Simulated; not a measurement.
The input:

```
crystal:
  lattice:
    - [-1.9265194869, 1.9265194869, 7.2069716206]
    - [1.9265194869, -1.9265194869, 7.2069716206]
    - [1.9265194869, 1.9265194869, -7.2069716206]
  atoms:
    - { symbol: Eu, position: [0.0, 0.0, 0.0], spin: 7.63 }
    - { symbol: Br, position: [0.3802772223, 0.3802772223, 0.0] }
    - { symbol: Br, position: [0.6197227777, 0.6197227777, 0.0] }
basis:
  ecutwfc: 420
  ecutrho_ratio: 4
kpoints:
  mp_grid: { grid: [6, 6, 6] }
hamiltonian:
  xc: pbe
  hubbard: { sites: [{ species: Eu, l: f, u_eff: 6.0 }] }
scf:
  occupations: { method: gaussian, width: 0.05 }
  lower_state_search: "off"
output:
  forces: true
  stress: true
  eigenvalues: true
  populations: true
  hubbard: { sites: [{ species: Eu, l: f }] }
magnetization:
  spin_polarized: true
checkpoint:
  read: start.run
  write: ck
  compress: false
  write_wavefunctions: false
  write_every: 100000
```

Launched with:
```bash
dft run input.yaml --threads 2 --pin off --max-ram 2662MiB --backend cpu --events-out ev --progress --plain --runs-dir out
```

How will the Eu f shell be filled?

Counting eigenvalues over 0.6 as filled, Eu has 7 filled f states (f⁷), 7 up and 0 down; the eigenvalues sum to 7.0.

The structure was built from a prototype or by substitution, so it need not be a known phase. The k mesh is coarse for this system. Spin-orbit coupling is left out, which matters for Eu. Open shells can settle in several states, and this one need not be the lowest.

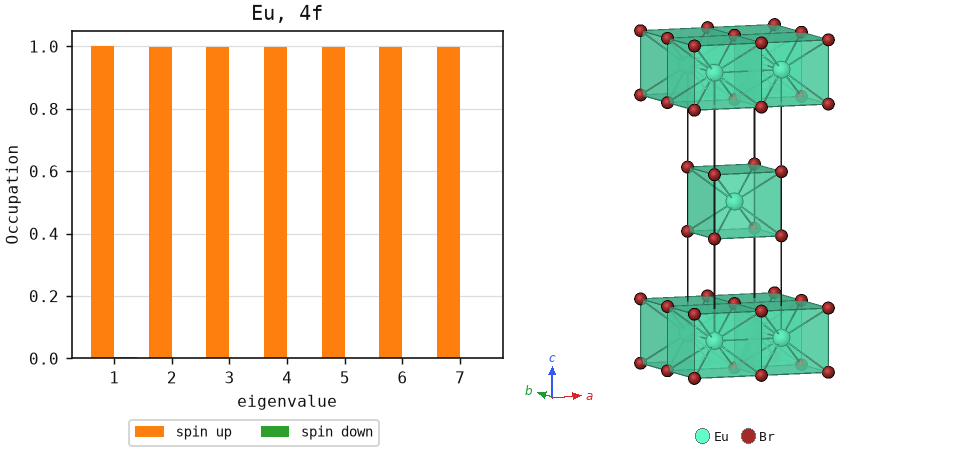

Eigenvalues of the local occupation matrix of the f shell (Löwdin-orthogonalised atomic projectors). The structure is drawn too.

Timing: the run behind this (3 atoms in its input, 3 SCF iterations) took 9.8 s on 2 threads of Arm Neoverse N1, with a peak memory of 0.49 GiB. The host was shared, and the program was a development build.
